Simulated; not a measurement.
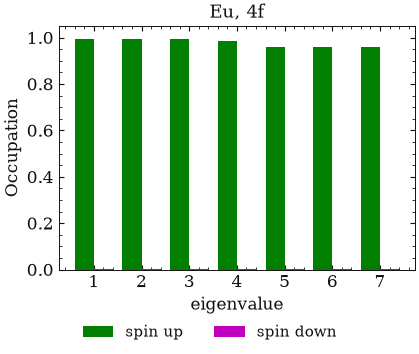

Eigenvalues of the local occupation matrix of the f shell (Löwdin-orthogonalised atomic projectors).

Calculation on EuZn, space group Pm-3m, 2 atoms in the cell.

Method: DFT PBE, scalar-relativistic, plane waves, PAW, spin-polarised, 6×6×6 k mesh, 420 eV cutoff, Gaussian smearing of 0.1 eV.

What configuration do these occupations show?

Answer. Counting eigenvalues over 0.6 as filled, Eu has 7 filled f states (f⁷), 7 up and 0 down; the eigenvalues sum to 6.9.

The run may have settled in a state above the lowest, so this need not be the ground state. The k mesh is coarse for this system. Spin-orbit coupling is left out, which matters for Eu. Open shells can settle in several states, and this one need not be the lowest.

The PBE single point behind this (2 atoms in its input) took 1.4 s of wall time on 8 threads of Arm Neoverse V1, with a peak memory of 0.4 GiB. The host was shared, and the program was a development build.
